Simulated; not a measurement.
## Electronic structure of WC in real space

Input

```
crystal:
  lattice:
    - [1.64034611, -2.1180379, 0.0]
    - [1.64034611, 2.1180379, 0.0]
    - [0.0, 0.0, 4.3094211]
  atoms:
    - { symbol: W, position: [0.5, 0.5, 0.5] }
    - { symbol: C, position: [0.0, 0.0, 0.0] }
hamiltonian:
  xc: pbe
  pseudopotentials: { kind: paw }
kpoints:
  mp_grid: { grid: [10, 10, 6] }
scf:
  occupations: { method: gaussian, width: 0.03 }
output:
  forces: true
  stress: true
  eigenvalues: true
  write_density: true
  write_potential: true
  elf: true
  volumetric_format: npy
```

Run with:

```sh
dft run input.yaml --threads 2 --pin off --max-ram 5632MiB --backend cpu --events-out ev --progress --plain --runs-dir out
```

Below, planes, directions and counts refer to the conventional cell (a = 3.28 Å, b = 4.24 Å, c = 4.31 Å, α = 90.00°, β = 90.00°, γ = 90.00°).

Space group Cmmm; a cell that goes back to a database of computed crystals (as listed there, or changed since), not necessarily the ambient phase; a generated structure, not necessarily the stable one; computed pressure about −32 GPa in this cell.

Method: Kohn-Sham DFT of a periodic cell, PBE, built-in PAW.

Core electrons are frozen (PAW), and the valence fields are smoothed inside the atomic spheres.

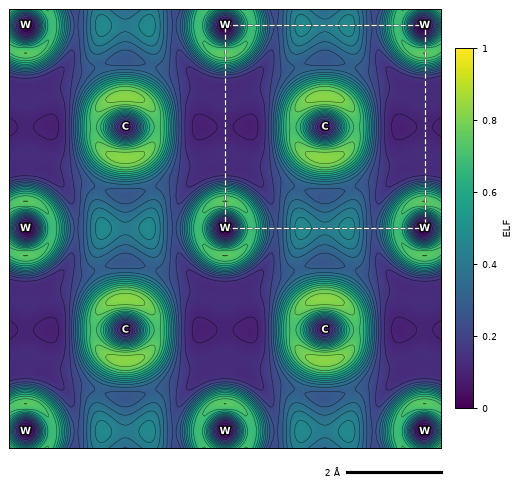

Figure 1. ELF on the (100) plane of the conventional cell.

Describe what can be read from this map.

The section cuts through W and C sites.
W–C (3.02 Å): the ELF is about 0.20 at the midpoint; no localised pair shows between them.
The features right at W lie inside the PAW spheres, where the map follows smoothed inner orbitals and isn't to be read closely.

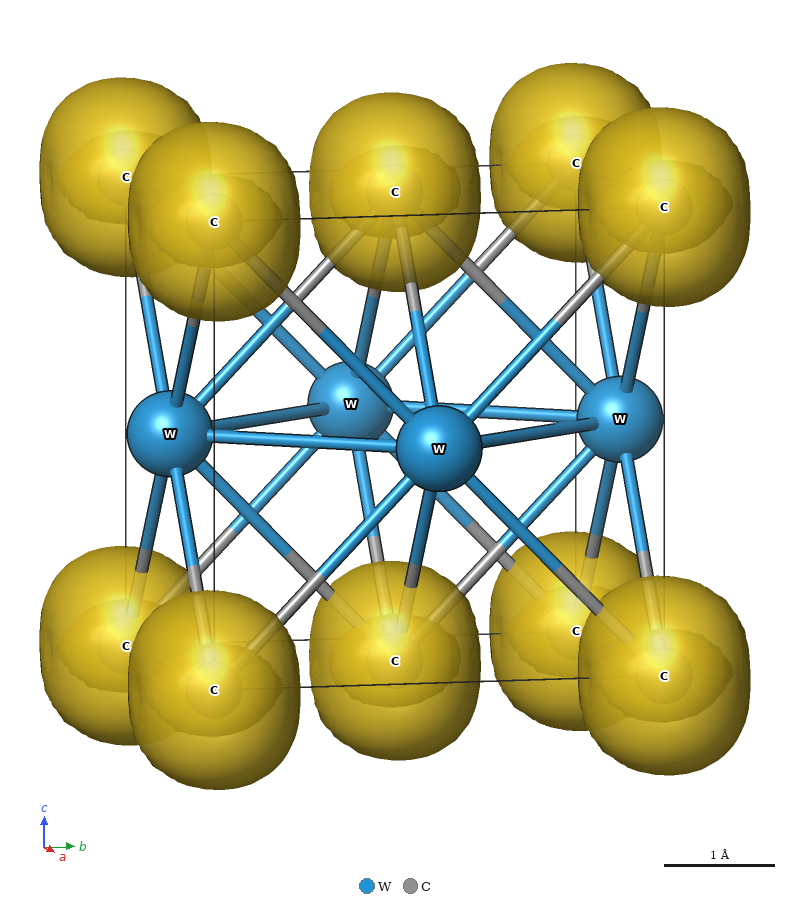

Figure 2. Isosurface of the ELF at 0.7 (yellow), seen slightly off an axis. Core shells and regions of very low density are left out. Sticks mark near contacts.

Identify the bonds, lone pairs and shells in this picture.

The surface consists of two regions wrapped around C (the valence shell of each), counted in one cell of 4 atoms. Any copies at cell faces, edges or corners count once. Profiles from the grid: W–W (2.68 Å): the ELF is about 0.45 at the midpoint. W–C (2.71 Å): the ELF is about 0.25 at the midpoint: no localised pair shows between them.

Does the calculation give a band gap?

It is metallic or semimetallic at this level of theory: no gap opens.

The PBE single point behind this (2 atoms in its input) took 0.93 s on 2 threads of Intel Xeon 6975P-C (Granite Rapids), with a peak memory of 0.38 GiB. The host was shared, so the time is rough. The program was a development build.
